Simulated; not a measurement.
System: CsAgCl2, space group Cmcm (No. 63), 8 atoms in the cell, a structure borrowed from another compound.

Space group Cmcm (No. 63). a = 4.521 Å, b = 19.659 Å, c = 5.877 Å, α = 90.00°, β = 90.00°, γ = 90.00°
```json
{"atom": "Cs", "site": "4c", "symmetry": "m2m", "x": "0.0000", "y": "0.4170", "z": "0.7500"}
{"atom": "Ag", "site": "4c", "symmetry": "m2m", "x": "0.5000", "y": "0.3000", "z": "0.2500"}
{"atom": "Cl", "site": "4c", "symmetry": "m2m", "x": "0.0000", "y": "0.0710", "z": "0.7500"}
{"atom": "Cl", "site": "4c", "symmetry": "m2m", "x": "0.5000", "y": "0.2800", "z": "0.7500"}
```

Method: DFT with r2SCAN, PAW plane waves, no spin polarisation, 6×6×5 k mesh, 500 eV cutoff, Fermi-Dirac smearing of 0.1 eV.

What does the calculation give for the electronic structure? The path is Γ–Y–C0–Σ0–Γ–Z–A0–E0–T–Y–Γ.

A semiconductor. The gap along this path is 2.81 eV and indirect, from the valence-band top between Z and A0 to the conduction-band bottom at Γ; the smallest direct gap is 3.19 eV, at Γ. The direct gaps are 3.63 eV at Y and 3.19 eV at Γ.

The structure was built from a prototype or by substitution, so it need not be a known phase.

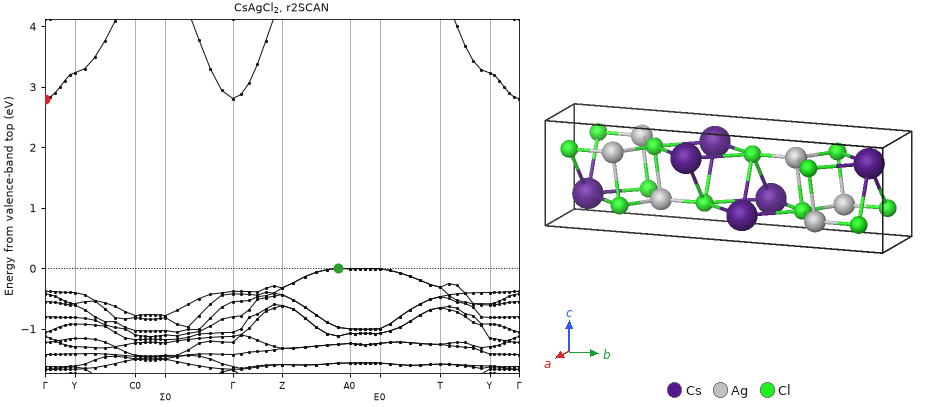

Band structure, beside the structure. Energies are counted from the top of the valence band. The path runs straight from each named point to the next. The path has few k points, so lines between them are rough.

The run behind this (8 atoms in its input) needed 96 s (wall time) on one thread (processor not recorded). The program was a development build.
